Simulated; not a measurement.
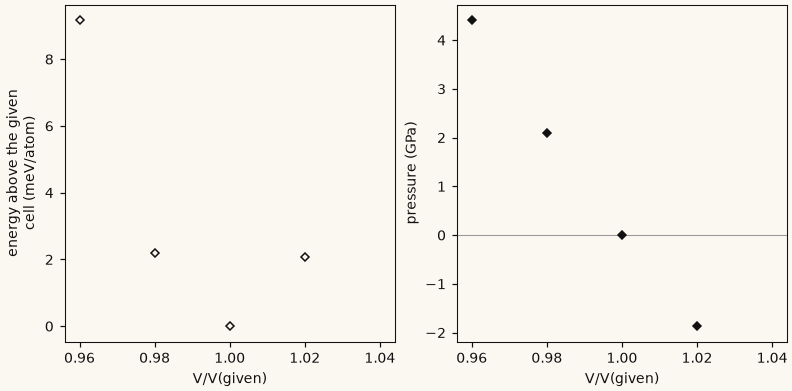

Plotted: energy above the given cell and pressure against V/V(given) for PbO, space group Fm-3m (No. 225) (cell built by us, not taken from a database).

Starting cell:
```cif
data_structure
_symmetry_space_group_name_H-M 'P 1'
_symmetry_Int_Tables_number 1
_cell_length_a 3.6611
_cell_length_b 3.6611
_cell_length_c 3.6611
_cell_angle_alpha 60.000
_cell_angle_beta 60.000
_cell_angle_gamma 60.000
_cell_volume 34.70
loop_
_atom_site_label
_atom_site_type_symbol
_atom_site_fract_x
_atom_site_fract_y
_atom_site_fract_z
_atom_site_occupancy
Pb1 Pb 0.50000 0.50000 0.50000 1
O1 O 0.00000 0.00000 0.00000 1
```

How it was computed, with an electronic-structure code: plane-wave density functional theory, PAW datasets, Gaussian smearing 0.05 eV: equation of state, the given cell scaled in volume with shape and atoms relaxed at each volume (as far as symmetry leaves them free); third-order Birch-Murnaghan fit. Level: PBEsol, no spin polarisation.

| setting | value |
| --- | --- |
| PAW set | soft_2 |
| wave cutoff | 420 eV |
| k mesh | 10×10×10 |

V(given) is 17.35 Å³/atom.

The point at V/V(given) 1.04 is left out of the plot. What does the calculation give there?

```csv
V/V(given),energy above the given cell (meV/atom),pressure (GPa)
1.04,7.99,-3.543
```

Time and hardware: 5 of the runs behind this (PBEsol single point; inputs of 2 atoms) took 0.84 to 2.8 s of wall time each (median 0.93 s), on 4 threads (processor not recorded). The program was a development build.
